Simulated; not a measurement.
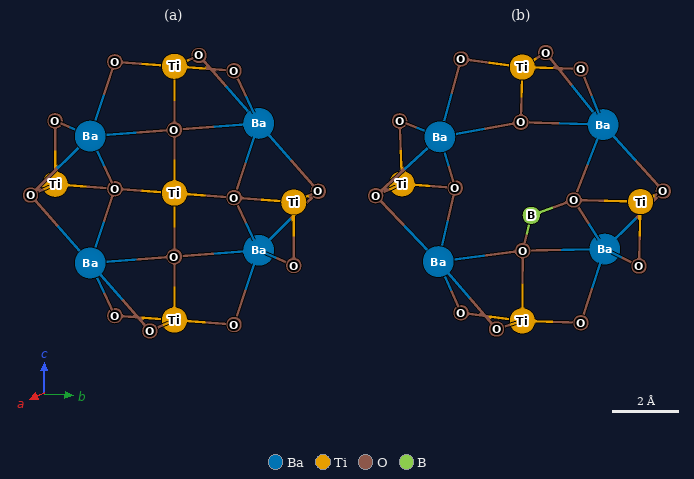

Left: perfect BaTiO3. Right: the same region with one point defect, after relaxing the atoms in a supercell of 40 sites. The picture is a ball-and-stick view of the atoms within 5.4 Å of one point, in a slice 3.4 Å thick across the line of sight, seen slightly off an axis.

Level of theory: DFT, PBEsol, PAW, plane waves. Settings: plane-wave cutoff 420 eV; k-point mesh 1 × 1 × 1; mesh shifted by (0.25, 0.25, 0.25); no spin polarisation. Fermi-Dirac smearing of 0.01 eV. A uniform background neutralises the charged cell. The axes drawn are those of the host's conventional cell.

**What kind of defect was made?**

A titanium atom is replaced by boron.

The charge state of the cell is −1.

**What does the relaxation do around it?**

In the host the Ti atom has 6 O at 1.99 Å; the B atom ends with 3 O at 1.39 to 1.40 Å. Of the host's atoms, an oxygen atom moves furthest from its site, by 0.25 Å. The B atom itself moves about 0.98 Å from where it was put, the exact value depending on how a shift of the host is counted.

Limits of the set-up: the periodic images lie only 7.9 Å apart, so the values are limited by the cell's size; the cell is charged, on a uniform background, and energies carry no finite-size correction.

Timing: the PBEsol relaxation behind this (40 atoms in its input) took 45 s (wall time) on 7 threads of Arm Neoverse V2. Launch command: `dft run in.yaml --threads 7 --pin off --max-ram 13300MiB --runs-dir r --events-out ev --progress --plain`. The machine was shared, and the program was a development build.
